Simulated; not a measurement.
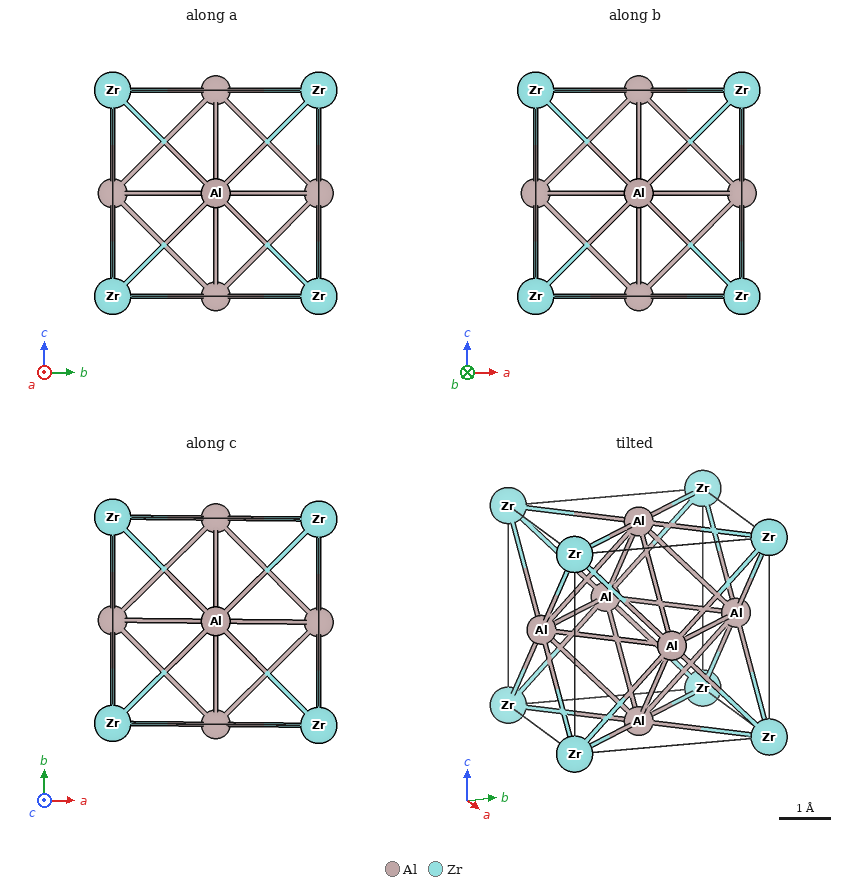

Figure: ball-and-stick view along the a axis, along the b axis, along the c axis and slightly off an axis. The frame is the unit cell; atoms at its boundary are shown with their periodic copies.

Lattice parameters: a = 4.1044 Å, b = 4.1044 Å, c = 4.1043 Å, α = 90.000°, β = 90.000°, γ = 90.573°.

> Write down what is shown as a CIF in P1 with every atom of the cell.

```cif
data_structure
_symmetry_space_group_name_H-M 'P 1'
_symmetry_Int_Tables_number 1
_cell_length_a 4.1044
_cell_length_b 4.1044
_cell_length_c 4.1043
_cell_angle_alpha 90.000
_cell_angle_beta 90.000
_cell_angle_gamma 90.573
_cell_volume 69.14
loop_
_atom_site_label
_atom_site_type_symbol
_atom_site_fract_x
_atom_site_fract_y
_atom_site_fract_z
_atom_site_occupancy
Al1 Al 0.5000 0.0000 0.5000 1
Zr1 Zr 0.0000 0.0000 0.0000 1
Al2 Al 0.0000 0.5000 0.5000 1
Al3 Al 0.5000 0.5000 0.0000 1
```

Starting structure: a structure type filled with these elements by a generator (whether the compound takes this form wasn't checked). The cell was then strained or its atoms displaced on purpose. It went into a calculation with the program.

The PBE single point behind this (4 atoms in its input) took 3.3 s (wall time) on 2 threads of Arm Neoverse V1, with a peak memory of 0.39 GiB. The command was `dft run input.yaml --threads 2 --pin off --max-ram 2662MiB --backend cpu --events-out ev --progress --plain --runs-dir out`. The host was shared, so the time is rough. The program was a development build.
